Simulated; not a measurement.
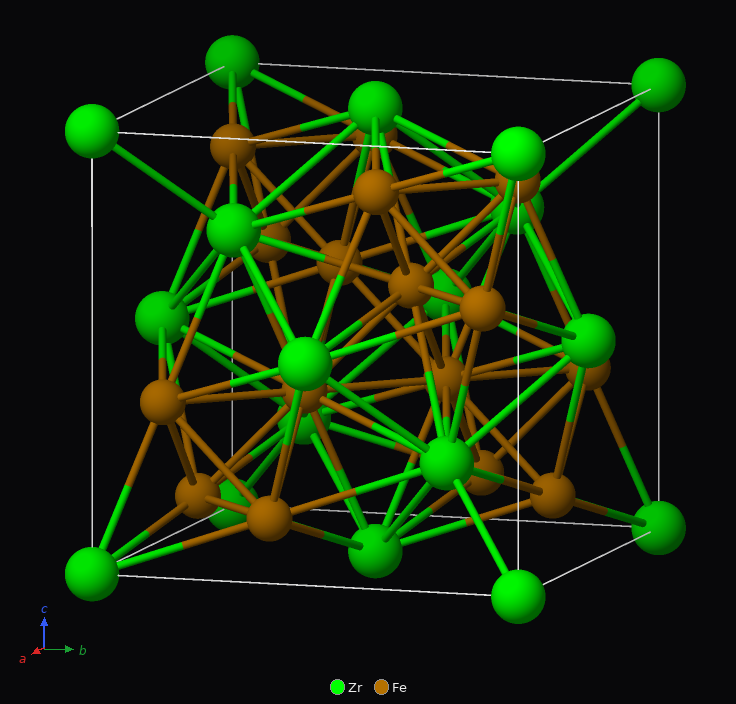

The crystal in a ball-and-stick representation, seen slightly off an axis. The parallelepiped is the conventional unit cell. Cell: a = 7.25 Å, b = 7.25 Å, c = 7.25 Å, α = 90.00°, β = 90.00°, γ = 90.00°.

The picture shows a generated cell, made by putting these elements into a known structure type (the compound may or may not exist in this form); the geometry isn't optimised. An electronic-structure calculation with the program was run on it.

What is this?

Answer. Formula: ZrFe$_{2}$. Space group: Fd-3m (No. 227). Lattice: face-centred cubic. Prototype: cubic Laves phase (C15, MgCu₂ type). The cell holds 24 atoms (8 Zr, 16 Fe), Z = 8. The Zr atoms are each bonded to twelve Fe and four Zr (about 3.0 Å to Fe, 3.1 Å to Zr). Each Fe has six Zr and six Fe (about 3.0 Å to Zr, 2.6 Å to Fe). The bonds build a three-dimensional framework.

Computational set-up: DFT, PAW plane waves, PBEsol, spin-orbit, 420 eV cutoff, k-points about 0.25 Å⁻¹ apart, Fermi-Dirac smearing of 0.032 eV, spinor wavefunctions.

Which atoms carry magnetic moments in this run, and how do they order?

Answer. The state reached is ferrimagnetic. Sizes: Zr 0.4 μB and Fe 2.0 μB; net moment 6.7 μB in the run's cell of 6 atoms.

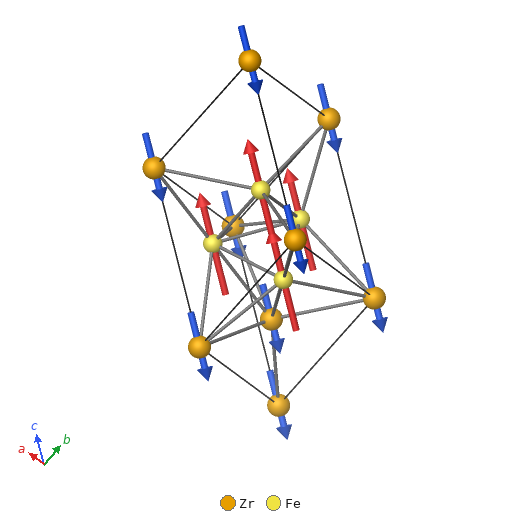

Site moments above 0.25 μB as arrows, small induced ones on non-metal atoms left out (red along the largest or up, blue against, purple across). The run's cell of 6 atoms is drawn, so axes and origin can differ from the first picture.

What is the electronic character?

Answer. No gap: in this calculation bands cross the Fermi level.

Give the Bader charge of each element.

Answer. Zr +1.19 e; Fe -0.59 e.

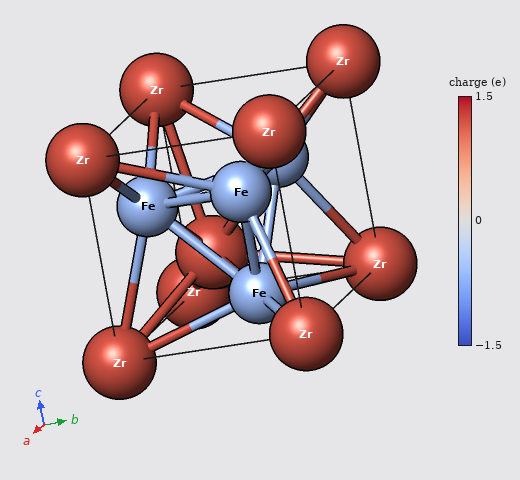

The atoms coloured by those charges. The run's cell of 6 atoms is drawn, so axes and origin can differ from the first picture.

Does this geometry sit at a stationary point of the energy?

Answer. No. All forces vanish to within 0.01 eV/Å. The pressure is -17.5 GPa, so the cell would contract.

Cost: the run behind this (6 atoms in its input) took 1.7 min (wall time) on 2 threads (processor not recorded). The program was a development build.
